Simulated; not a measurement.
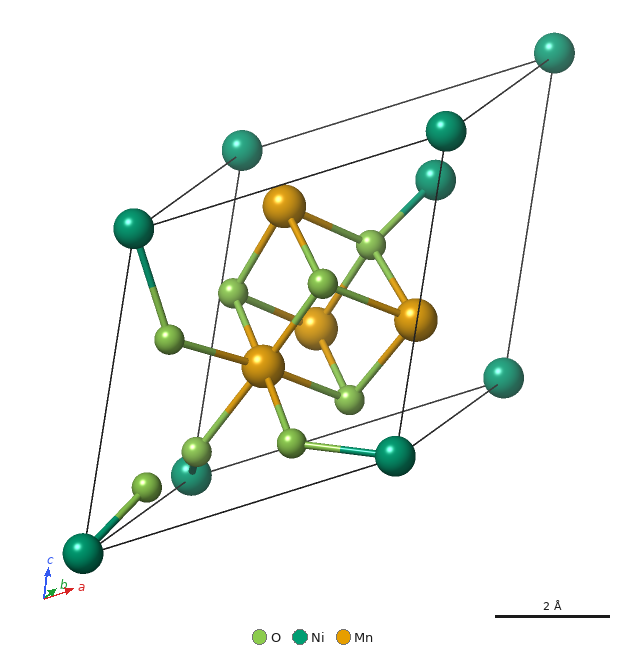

We look at a ball-and-stick model of the crystal slightly off an axis. Atoms at the boundary of the cell (the run's own, in a reduced setting) (the box) are drawn once for each face, edge or corner they touch.

```cif
data_structure
_symmetry_space_group_name_H-M 'P 1'
_symmetry_Int_Tables_number 1
_cell_length_a 5.7910
_cell_length_b 5.8644
_cell_length_c 5.9083
_cell_angle_alpha 62.275
_cell_angle_beta 63.039
_cell_angle_gamma 60.941
_cell_volume 148.40
loop_
_atom_site_label
_atom_site_type_symbol
_atom_site_fract_x
_atom_site_fract_y
_atom_site_fract_z
_atom_site_occupancy
O1 O 0.61364 0.62168 0.14541 1
O2 O 0.60116 0.12982 0.13437 1
O3 O 0.60631 0.61530 0.62655 1
O4 O 0.13540 0.59286 0.13624 1
O5 O 0.16952 0.60962 0.61012 1
O6 O 0.13237 0.13606 0.59246 1
O7 O 0.61306 0.15543 0.61570 1
O8 O 0.13056 0.14708 0.13558 1
Ni1 Ni 0.99915 0.99721 0.00745 1
Ni2 Ni 0.74813 0.74354 0.75278 1
Mn1 Mn 0.37089 0.37875 0.87282 1
Mn2 Mn 0.87907 0.36127 0.37486 1
Mn3 Mn 0.38309 0.38117 0.37587 1
Mn4 Mn 0.38401 0.86745 0.37485 1
```

Method used: DFT, PAW plane waves, PBE+U. It ran with plane waves up to 420 eV, k-points about 0.33 Å⁻¹ apart, Fermi-Dirac smearing of 0.1 eV, U_eff = 6.55 eV on Mn d, U_eff = 3.64 eV on Ni d, collinear spins.

Q: Where do the moments sit, and how are they aligned?

A: In the lowest state found: ferrimagnetic (within this cell). Site moments: 4 Mn +3.6 to +3.7 μB and 2 Ni −1.6 μB. The net spin moment of the whole cell is 12.0 μB, including what lies between the atoms and on sites without an arrow.

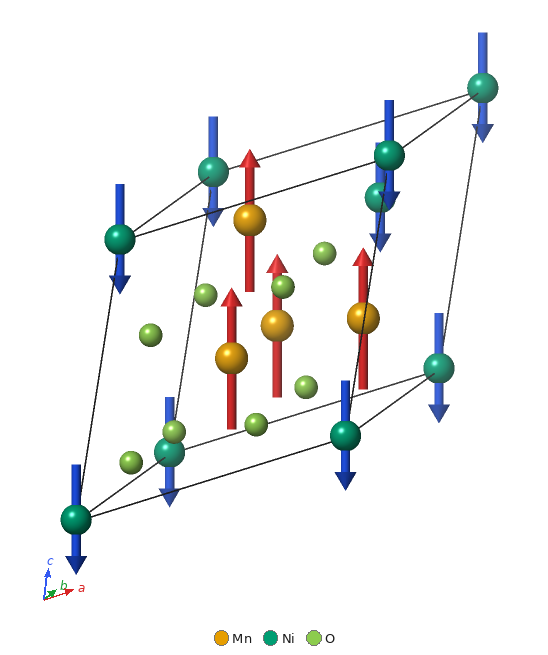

Arrows are the site magnetic moments above 0.25 μB (those induced on non-metal atoms are left out); longer means larger, and red and blue are up and down (without spin-orbit coupling the axis itself is arbitrary).

The picture shows a known structure type with the cell strained and the atoms shaken on purpose; the geometry isn't optimised. A calculation with the program used it as input.

At this level of theory the cell isn't at rest (compressed, at 15 GPa and force components up to 1.6 eV/Å), so its distances can differ from those at equilibrium, the more so the softer the solid, and its magnetic state may change on relaxation.

Timing: the run behind this (14 atoms in its input) took 3.3 min of wall time on 2 threads (processor not recorded). The program was a development build.
